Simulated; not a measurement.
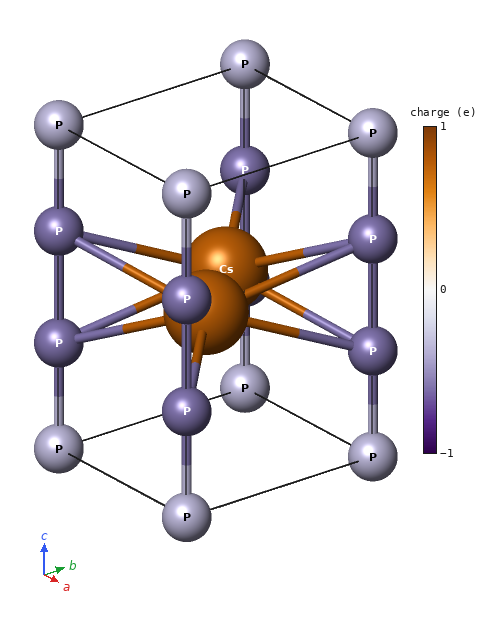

Structure drawing (ball-and-stick), viewed slightly off an axis. The wireframe shows the simulation cell. The atoms of this Cs₂P₃ cell are coloured by their Bader charge.

Results below were computed with an electronic-structure code, DFT PBE, scalar-relativistic, plane waves, PAW; the settings were a kinetic-energy cutoff of 420 eV, the zone sampled with 9×9×6 points, Gaussian smearing of 0.1 eV, no spin polarisation.

Which way does the charge move?

Most positive: Cs; most negative: P. Charges: about Cs +0.8 e; P -0.6 to -0.3 e.

The structure was taken from a random cell made by a generator, so it need not be a real form of the compound. Earlier steps of the study may have refined or changed the cell and positions. A calculation with the program used it as input.

The PBE single point behind this (5 atoms in its input) took 57 s of wall time on one thread of Intel Xeon 6975P-C (Granite Rapids), with a peak memory of 0.78 GiB. The host was shared, and the program was a development build.
